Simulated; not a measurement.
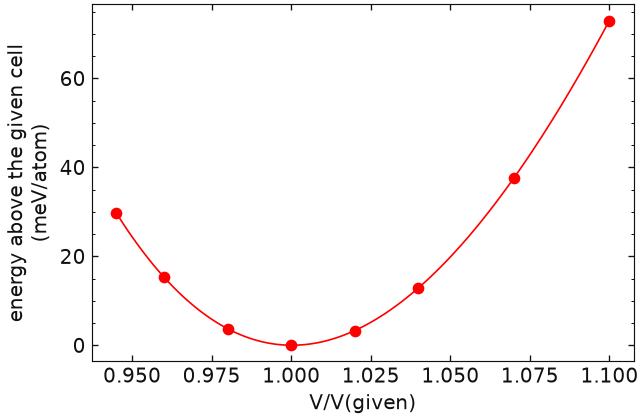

The picture above shows the energy above the given cell against V/V(given) for PaAs, space group Fm-3m (No. 225) (cell built by us, not taken from a database).

Structure:
```
Pa As
1.0
     0.00000    2.89431    2.89431
     2.89431    0.00000    2.89431
     2.89431    2.89431    0.00000
Pa As
1 1
Direct
  0.50000 0.50000 0.50000
  0.00000 0.00000 0.00000
```

How it was computed, with an electronic-structure code: plane-wave density functional theory, PAW datasets, Gaussian smearing 0.05 eV: equation of state, the given cell scaled in volume with shape and atoms relaxed at each volume (as far as symmetry leaves them free); third-order Birch-Murnaghan fit. Level: PBE, collinear spin, no spin-orbit coupling.

PAW set soft_2; wave cutoff 420 eV; k mesh 10×10×10; symmetry use detected.

V(given) is 24.25 Å³/atom.

This calculation gives: equilibrium volume 24.25 Å³/atom and bulk modulus 116 GPa.

Now As is replaced by O on all its sites, which gives PaO in the same structure. The second calculation uses k mesh 12×12×12. How do these quantities change?

The equilibrium volume falls from 24.25 to 15.01 Å³/atom (−38 %) and the bulk modulus rises from 116 to 195 GPa (+68 %).

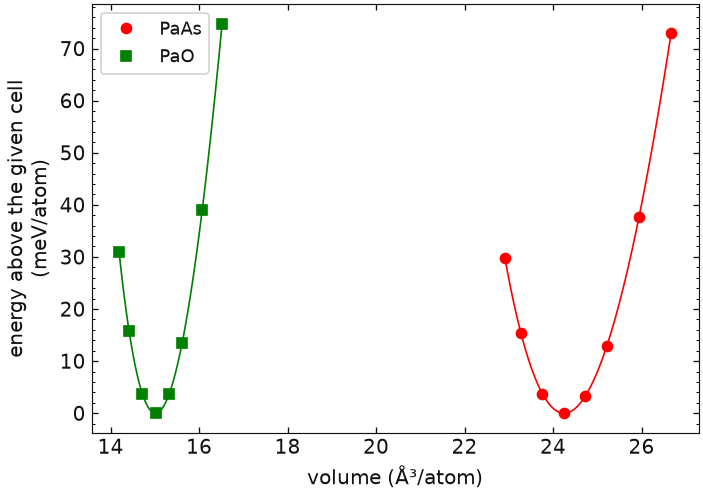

The two results together.

For PaAs, limits of the calculation: in some of the runs the starting moments died away.

V0 and the bulk modulus come from third-order Birch–Murnaghan fits.

Cost: 16 of the runs behind this (inputs of 2 atoms) took 4.6 to 16 s of wall time each (median 5.4 s), on 2 threads of Arm Neoverse V1 (where recorded). Launch command of the longest: `dft run input.yaml --threads 2 --pin off --max-ram 3072MiB --backend cpu --events-out ev --progress --plain --runs-dir out`. Some hosts were shared with other jobs. The program was a development build.
